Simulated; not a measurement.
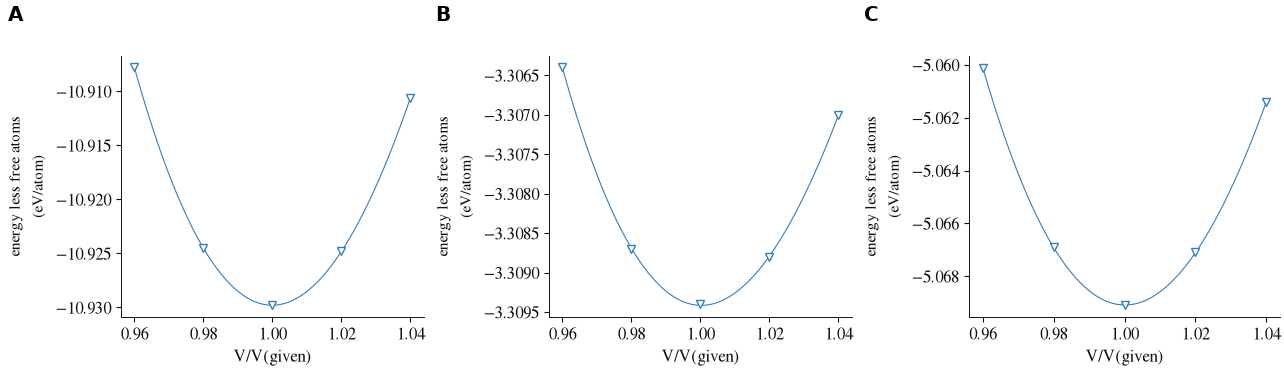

Each panel shows the energy less free atoms against V/V(given) for one of these solids: LiBr, Fm-3m (No. 225), 20.9 Å³/atom; Mo, Im-3m (No. 229), 15.8 Å³/atom; Si, Pm-3m (No. 221), 16.2 Å³/atom.

Calculation: periodic Kohn-Sham DFT of a crystal at fixed atoms, scaled to the stated factor times the given cell; pressure positive in compression, energy less spherical unpolarised free atoms. Level: PBE.

> Match the panels to the solids.

A is Mo (energy less free atoms from −10.9298 eV/atom to −10.9078 eV/atom, V0 15.78 Å³/atom, B0 260 GPa); B is LiBr (energy less free atoms from −3.3094 eV/atom to −3.3064 eV/atom, V0 20.91 Å³/atom, B0 25.8 GPa); C is Si (energy less free atoms from −5.0691 eV/atom to −5.0601 eV/atom, V0 16.24 Å³/atom, B0 102 GPa).

Timing: 15 timed runs behind this took 4.3 to 11 s of wall time each (median 6.4 s), on one thread (processor not recorded). The program was a development build.
